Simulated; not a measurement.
System: Ni, space group P6_3/mmc (No. 194).

Starting cell:
```cif
data_structure
_symmetry_space_group_name_H-M 'P 1'
_symmetry_Int_Tables_number 1
_cell_length_a 2.4489
_cell_length_b 2.4489
_cell_length_c 8.0323
_cell_angle_alpha 90.000
_cell_angle_beta 90.000
_cell_angle_gamma 120.000
_cell_volume 41.72
loop_
_atom_site_label
_atom_site_type_symbol
_atom_site_fract_x
_atom_site_fract_y
_atom_site_fract_z
_atom_site_occupancy
Ni1 Ni 0.00000 0.00000 0.00000 1
Ni2 Ni 0.00000 0.00000 0.50000 1
Ni3 Ni 0.33333 0.66667 0.25000 1
Ni4 Ni 0.66667 0.33333 0.75000 1
```

One of the inputs:
```
crystal:
  lattice:
    - [2.4158097663, 0.0, 0.0]
    - [-1.2079048831, 2.0921526283, 0.0]
    - [0.0, 0.0, 7.9237309579]
  atoms:
    - { symbol: Ni, position: [1.0, 0.0, 0.0] }
    - { symbol: Ni, position: [1.0, 0.0, 0.5] }
    - { symbol: Ni, position: [0.3333333333, 0.6666666667, 0.25] }
    - { symbol: Ni, position: [0.6666666667, 0.3333333333, 0.75] }
hamiltonian:
  xc: r2scan
  pseudopotentials:
    kind: paw
    paw:
      Ni: "pseudopotentials/Ni.paw"
basis:
  ecutwfc: 500
  fft_grid_basis: typed
kpoints:
  mp_grid: { grid: [17, 17, 5], shift: [0, 0, 0] }
magnetization:
  spin_polarized: false
scf:
  occupations: { method: fermi_dirac, width: 0.1 }
  lower_state_search: "off"
output:
  stress: true
```

Launched with:
```bash
dft run input.yaml --threads 1 --pin off --max-ram 3584MiB --backend cpu --events-out ev --progress --plain --runs-dir out
```

Computed with an electronic-structure code: plane-wave DFT, scalar-relativistic PAW made under PBE with cores redone for the functional, no dispersion; the given relaxed cell is scaled uniformly, energy at zero smearing counts from the unscaled cell, pressure at the given Fermi-Dirac smearing is positive in compression. Level: r2SCAN, no spin polarisation.

| setting | value |
| --- | --- |
| wave cutoff | 500 eV |
| smearing width | 0.1 eV |
| k mesh | 17×17×5 |

V(given) is 10.43 Å³/atom.

Predict the energy change per atom and pressure against V/V(given). The V/V(given) takes the values 0.88, 0.92, 0.96, 1.00, 1.04, 1.08, 1.12.

A third-order Birch–Murnaghan fit gives V0 = 10.41 Å³/atom, B0 = 229 GPa and B′ = 4.9. The energy change per atom is 132 meV at V/V(given) 0.88 and 89 meV at 1.12; the lowest computed point is at V/V(given) 1.00 (0 meV), in a single well. The pressure falls from 39.64 GPa at V/V(given) 0.88 to −19.54 GPa at 1.12, and changes sign near 1.00.

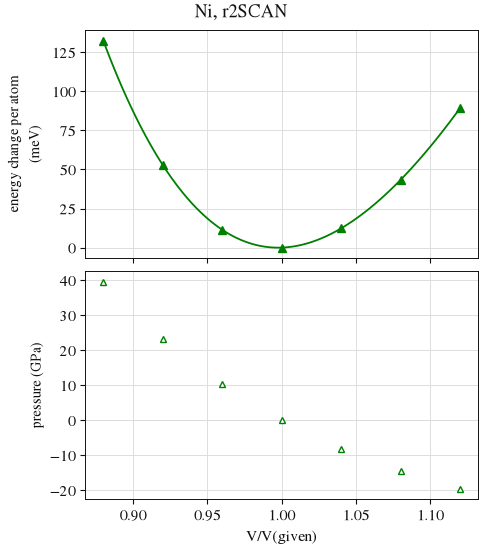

Note: held non-magnetic: a magnetic state may lie lower.

Cost: 7 timed runs behind this (r2SCAN equation of state; inputs of 4 atoms) took 28 to 53 s of wall time each (median 35 s), on one thread of Intel Xeon Platinum 8259CL (Skylake/Cascade Lake). The hosts were shared, so the times are rough. The program was a development build.
